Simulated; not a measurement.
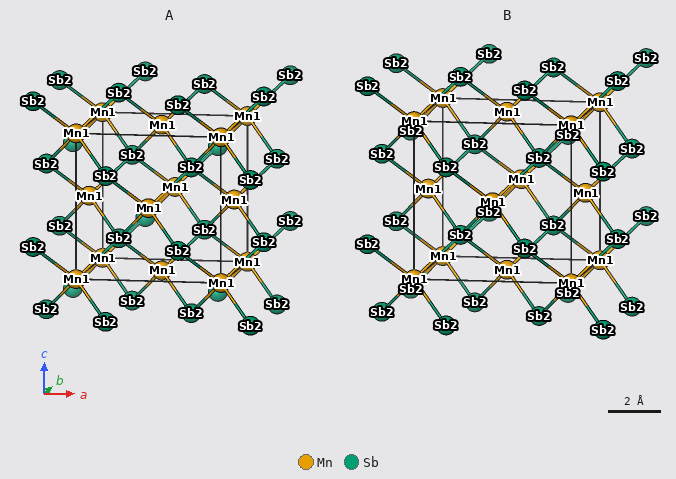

Two geometries of a crystal of MnSb (built on the zinc blende_216 type) (coarse preliminary run), drawn at one scale. One is the start of a relaxation, the other its converged end. The picture is a ball-and-stick view of the conventional cell (4 times the calculation's cell), seen slightly off an axis. Lengths and directions refer to the drawn axes.

All numbers below come from DFT PBE, scalar-relativistic, plane waves, PAW. Set-up: plane-wave cutoff 420 eV; k-point mesh 6 × 6 × 6; occupations gaussian; smearing width 0.1 eV; collinear spin; cell and atoms relaxed; force threshold 0.04 eV/Å; at most 70 steps.

Which of the two is the end point?

Structure B is the relaxed one. Case: zinc blende type (F-43m, No. 216). No atom moves by more than 0.005 Å relative to the cell. The volume changes by +27.6 %, with a = b = c 5.696 → 6.177 Å (+8.5 %). Some distances before and after: Mn1–Sb2 2.466 → 2.675 Å. The space group stays F-43m (No. 216). The energy falls by 0.477 eV per cell of the calculation in 3 accepted moves (5 points after the start). All forces vanish by symmetry, so only the cell relaxes. Pressure: 13.92 GPa at the start and 0.04 GPa at the end. The SCF was repeated twice at an unchanged geometry on a basis and grid sized afresh for the cell, which shifted the energy by 6.7 meV per cell of the calculation at most. The run took 23 s on 1 thread of Arm Neoverse V2, with other jobs on the host, peak memory 0.34 GiB.
